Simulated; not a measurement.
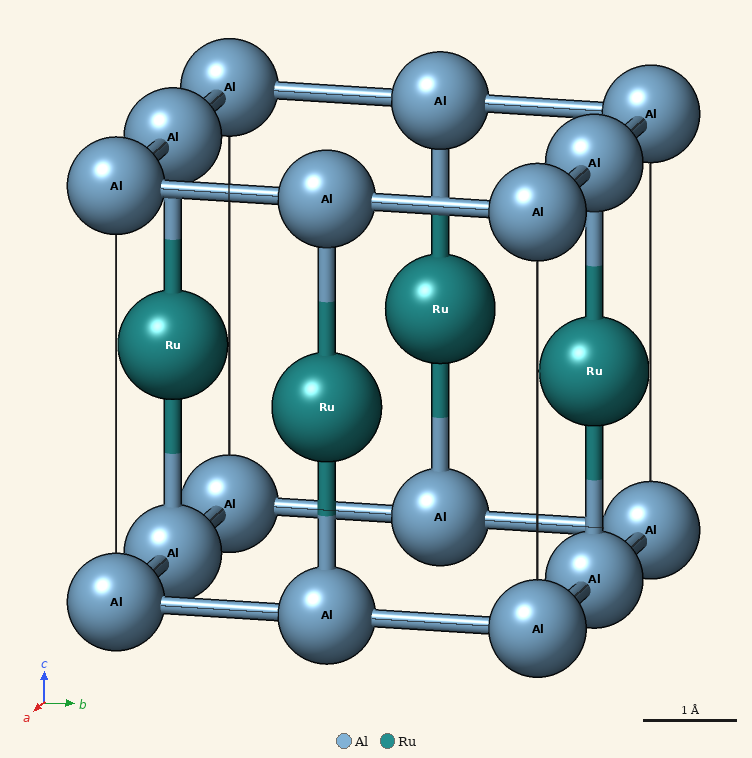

View slightly off an axis, drawn as a ball-and-stick model. The outline marks the conventional unit cell. Cell: a = 4.72 Å, b = 4.72 Å, c = 4.63 Å, α = 90.00°, β = 90.00°, γ = 90.00°.

Provenance: a random cell made by a generator, so it need not be a real form of the compound. Earlier steps of the study may have refined or changed the cell and positions. It was run through an electronic-structure code as a DFT input.

**Describe the crystal.**

The material is Al₃Ru₂. It takes space group P4/mmm (No. 123) on a primitive tetragonal lattice. Content of the cell: 3 Al, 2 Ru (Z = 1). Each Ru atom is coordinated by two Al in a linear arrangement at about 2.3 Å. Al takes two kinds of site: 2f with two Al and two Ru in a square planar arrangement (about 2.4 Å to Al, 2.3 Å to Ru); 1a with four Al in a square planar arrangement at about 2.4 Å. The bonds build a three-dimensional framework.

Run with DFT PBE, scalar-relativistic, plane waves, PAW and these settings: plane waves up to 420 eV, k-points on an 8×8×8 grid, Gaussian smearing of 0.1 eV, collinear spins.

**Which atoms carry magnetic moments in this run, and how do they order?**

The state reached is ferromagnetic. Sizes: Ru 0.6 μB; net moment 1.5 μB in the run's cell of 5 atoms.

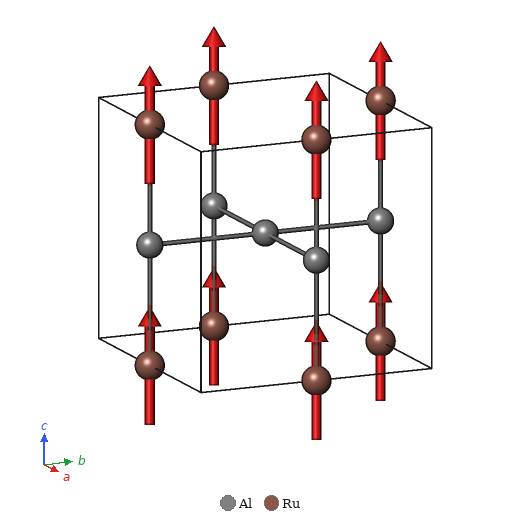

Site moments above 0.25 μB as arrows, small induced ones on non-metal atoms left out (red along the largest or up, blue against, purple across). The run's cell of 5 atoms is drawn, so axes and origin can differ from the first picture.

**What is the electronic character?**

No gap: in this calculation bands cross the Fermi level.

**What are the atomic charges by Bader's partition?**

Al +0.47 to +1.13 e; Ru -1.04 e.

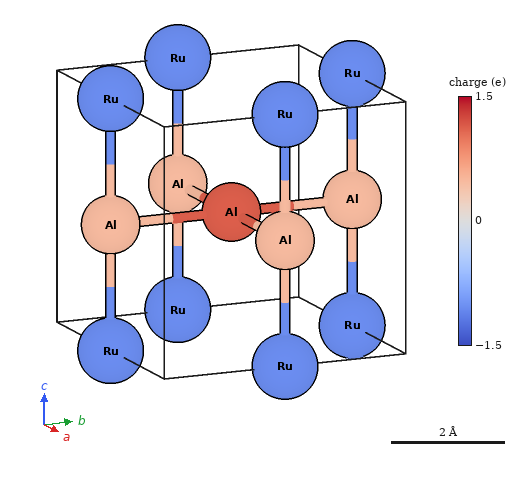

The atoms coloured by those charges. The run's cell of 5 atoms is drawn, so axes and origin can differ from the first picture.

**Has the structure come to rest?**

Yes. All forces vanish to within 0.01 eV/Å. The pressure is 0.0 GPa, close to zero.

The run behind this (5 atoms in its input, 3 SCF iterations) needed 4.7 min on one thread of Intel Xeon at 2.5 GHz (Skylake/Cascade Lake), with a peak memory of 0.64 GiB. Command: `dft run input.yaml --threads 1 --pin off --max-ram 2560MiB --backend cpu --events-out ev --progress --plain --runs-dir out`. The host was shared, and the program was a development build.
